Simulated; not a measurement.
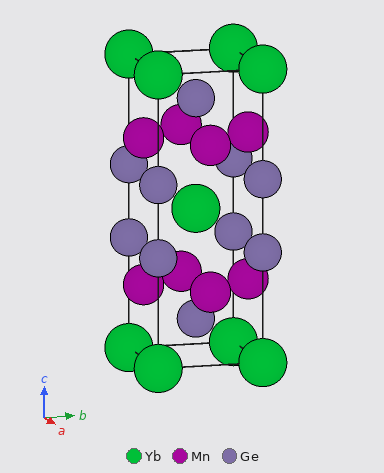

An orthographic spheres-only view of the structure, slightly off an axis. Thin lines show the conventional unit cell, with boundary atoms drawn in all their periodic places.

### Work out the formula from the picture.

YbMn$_{2}$Ge$_{2}$. The cell holds 2 Yb, 4 Mn, 4 Ge, counting shared atoms by their share.

### Lattice type?

Body-centred tetragonal.

### Give the space group.

I4/mmm (No. 139), with Yb on 2a, Mn on 4d and Ge on 4e.

### What structure family is shown?

ThCr₂Si₂ type.

Origin of the cell: a structure type known for this compound. It was relaxed at fixed volume with DFT PBE+U, scalar-relativistic, plane waves, PAW.

Cost: the PBE+U fixed-volume relaxation behind this (5 atoms in its input) needed 60 s of wall time on 4 threads of Arm Neoverse V2, with a peak memory of 1 GiB. The host was shared, and the program was a development build.
